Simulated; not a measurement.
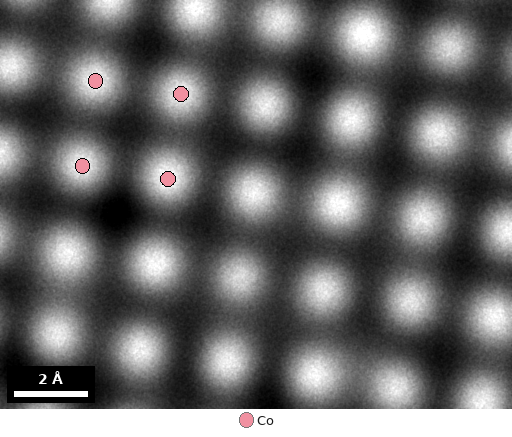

HAADF-like image of Co (Pm-3m, No. 221) along [001]. Simulated incoherent Z contrast: every atom adds Z^1.7 spread by a probe of 1.30 Å full width; channelling and multiple scattering are left out. The probe carries 15 % of its weight in a tail 2.5 times as wide. Shot noise and the speckle of an amorphous layer were added. Atomic positions: the geometry given to an electronic-structure calculation, possibly off equilibrium; the starting structure was generated, so it need not be a known form of this composition.

Coloured dots in one corner mark the columns of the model.

Q: Describe what the image shows.

A: The columns repeat on a square net with a repeat of 2.36 Å (plane group p4mm). All columns are alike (Co). The shortest distance between visible columns is 2.36 Å in projection. Along the beam the structure repeats every 2.36 Å (by the cell; the image doesn't show it).

The calculation behind this took 5.7 s of wall time on 2 threads of Arm Neoverse V1. The host was shared, and the program was a development build.
